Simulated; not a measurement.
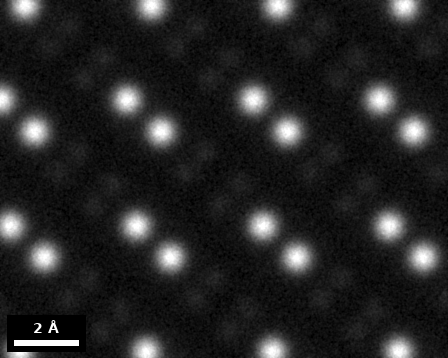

Z-contrast image of ThSi2 (I4_1/amd, No. 141). Simulated incoherent Z contrast: every atom adds Z^1.8 spread by a probe of 0.59 Å full width; channelling and multiple scattering are left out. The probe carries 15 % of its weight in a tail 2.5 times as wide. The display is stretched by a gamma of 0.65; percentages refer to the linear signal. Shot noise was added. Structure: coordinates from a relaxation at fixed volume with DFT PBEsol, scalar-relativistic, plane waves, PAW.

```
Th Si
1.0
     4.09525    0.00000    0.00000
     0.00000    4.09525    0.00000
     0.00000    0.00000   14.33967
Th Si
4 8
Cartesian
  0.0000 0.0000 0.0000
  0.0000 2.0476 3.5849
  2.0476 2.0476 7.1698
  2.0476 0.0000 10.7548
  0.0000 0.0000 5.9755
  2.0476 0.0000 2.3906
  2.0476 0.0000 4.7793
  2.0476 2.0476 1.1943
  2.0476 2.0476 13.1453
  0.0000 2.0476 9.5604
  0.0000 2.0476 11.9491
  0.0000 0.0000 8.3642
```

Which beam direction gives this image, [111], [100], [210] or [001]? (Directions equivalent by symmetry count as one.)

[111]. The projected cells are 3.95 × 3.95 Å, 94° for [111]; 4.10 × 7.46 Å, 106° for [100]; 1.83 × 7.23 Å, 97° for [210]; 2.05 × 2.05 Å, 90° for [001], and the image repeats as the [111] one does.

A run of the PBEsol fixed-volume relaxation behind this (6 atoms in its input) needed 7.3 s (wall time) on 4 threads of Intel Xeon Platinum 8559C (Emerald Rapids), with a peak memory of 0.66 GiB. Command: `dft run input.yaml --threads 4 --pin off --max-ram 8192MiB --backend cpu --events-out ev --progress --plain --runs-dir out`. The host was shared with other jobs. The program was a development build.
